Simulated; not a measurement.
System: CaTiO₃, space group Pm-3m (No. 221) (cell built by us, not taken from a database).

Starting cell:
```yaml
crystal:
  lattice:
    - [3.85202, 0.00000, 0.00000]
    - [0.00000, 3.85202, 0.00000]
    - [0.00000, 0.00000, 3.85202]
  atoms:
    - { symbol: Ca, position: [0.00000, 0.00000, 0.00000] }
    - { symbol: Ti, position: [0.50000, 0.50000, 0.50000] }
    - { symbol: O, position: [0.50000, 0.50000, 0.00000] }
    - { symbol: O, position: [0.50000, 0.00000, 0.50000] }
    - { symbol: O, position: [0.00000, 0.50000, 0.50000] }
```

How it was computed, with an electronic-structure code: Born effective charges by linear response at the zone centre, in units of the proton charge, Cartesian axes of the given cell; DFT, r2SCAN, plane waves, PAW. Level: r2SCAN, no spin polarisation.

periodic directions 3; potentials PAW; wave cutoff 500 eV; k mesh 6×6×6.

What does the calculation give for the mean Born effective charge of each atom? The cases: Ca; Ti; O 1; O 2; O 3.

The largest in size is that of Ti, 7.05 e, and the charges add up to 0.00 e. O 1, O 2 and O 3 are equally anisotropic; for O 1: its diagonal components run from −5.65 to −1.97 e.

```
atom  mean Born effective charge (e)  Born charge xx (e)  Born charge zz (e)
  Ca                             2.5               2.532               2.532
  Ti                             7.1               7.052               7.052
 O 1                            -3.2              -1.967              -5.650
 O 2                            -3.2              -1.967              -1.967
 O 3                            -3.2              -5.650              -1.967
```

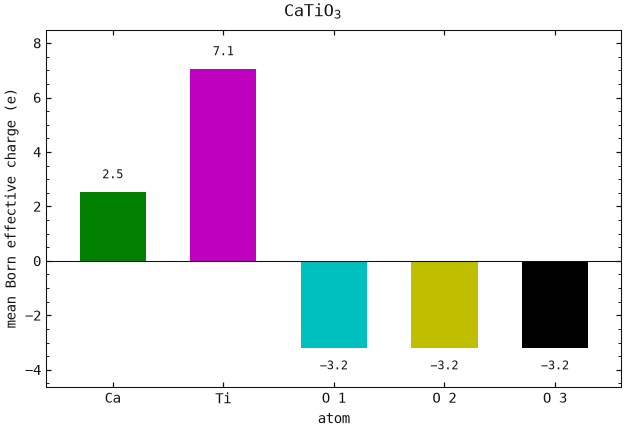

Caveats: empty bands loosely converged; reference bands not vouched for.

Timing: the run behind this (5 atoms in its input) needed 29 s of wall time on one NVIDIA H100 GPU, with 2 threads of AMD EPYC 7R13 (Zen 3). The host was shared, so the time is rough. The program was a development build.
